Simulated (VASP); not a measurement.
System: SnS, space group Fm-3m (No. 225) (cell built by us, not taken from a database).

Input of the run:
```
PREC = Accurate
ENCUT = 600
EDIFF = 1E-8
ISMEAR = 0
SIGMA = 0.01
LREAL = False
LASPH = True
NELM = 100
ALGO = Normal
ISIF = 3
LWAVE = False
LCHARG = False
GGA = PS
NBANDS = 17
IBRION = 6
NFREE = 2
POTIM = 0.015
NSW = 1
```

Run as:
```bash
cat potpaw_PBE.64/Sn_d/POTCAR potpaw_PBE.64/S/POTCAR > POTCAR
mpirun -np 1 vasp_std > vasp.out
```

Computed with VASP 6.6.1: plane-wave DFT, no spin polarisation; elastic constants in Voigt order on the axes of the given cell. Level: PBEsol.

k mesh 8×8×8; occupations Gaussian; smearing width 0.01 eV; potentials VASP PAW PBE potentials, recommended; wave cutoff 600 eV.

What does the calculation give for the sound velocities against the direction of travel in the xz plane, from the elastic constants and the density?

Along x the longitudinal wave runs at 5.49 km/s and the transverse ones at 1.92 and 1.92 km/s, the same along y and z; along x + y they run at 4.49, 3.69 and 1.92 km/s (density 5.33 g/cm³). Over all directions E runs from 53 to 158 GPa, a ratio of 3.0, a strong anisotropy. E is 158 GPa along x, y and z alike, and 53 GPa along the body diagonal x + y + z. The Hill averages are K = 64 GPa and G = 34 GPa; K/G = 1.85.

Stiffness matrix C (GPa), Voigt order:
```csv
,xx,yy,zz,yz,xz,xy
xx,160.6,15.2,15.2,0.0,0.0,0.0
yy,15.2,160.6,15.2,0.0,0.0,0.0
zz,15.2,15.2,160.6,0.0,0.0,0.0
yz,0.0,0.0,0.0,19.7,0.0,0.0
xz,0.0,0.0,0.0,0.0,19.7,0.0
xy,0.0,0.0,0.0,0.0,0.0,19.7
```

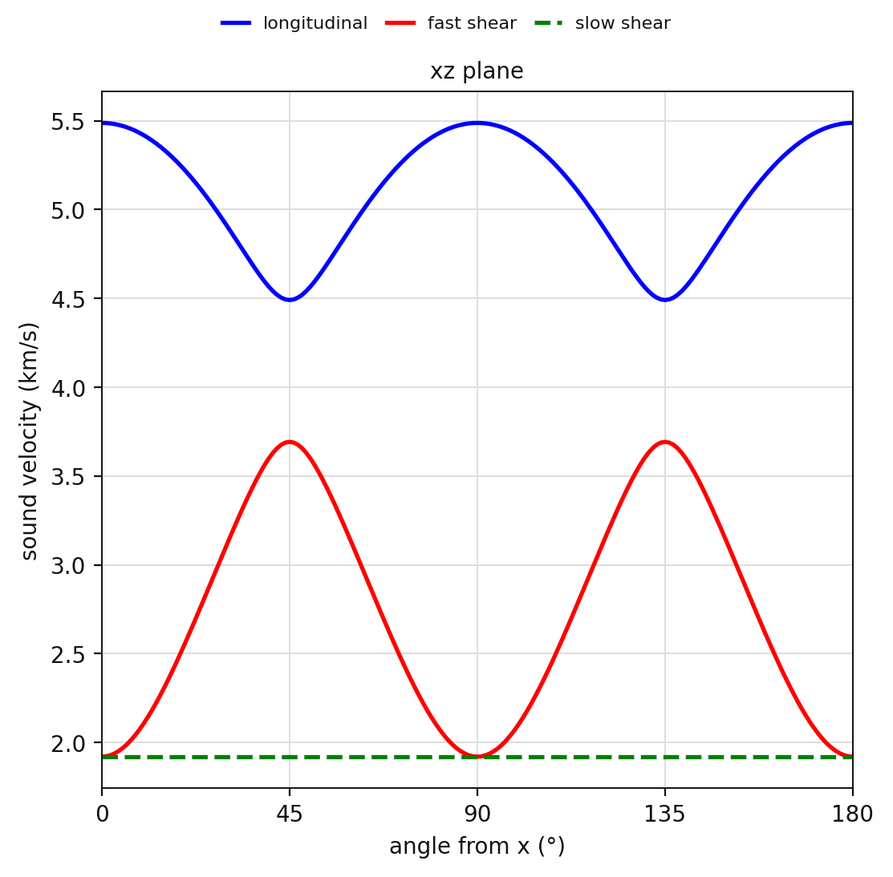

On the elastic constants: the cell is under a pressure of 0.46 GPa, the mean of the first three numbers on OUTCAR's first "in kB" line. By convention, VASP's IBRION = 6 tables give the curvature of the energy in logarithmic strain, while the moduli and stability follow from the slopes of stress against strain. In a stressed cell the two differ by the pressure in the nine constants of the upper-left block (C11, C12, …, C33). So 0.46 GPa was added to those nine before anything above was worked out or drawn, and the others, such as C44, are unchanged. That makes C11 160.6 GPa in place of 160.1.

Timing: the PBEsol elastic-constant run behind this (2 atoms in its input) took 8.2 min on one MPI rank of AMD EPYC 9R45 (Zen 5). The host was shared with other jobs.
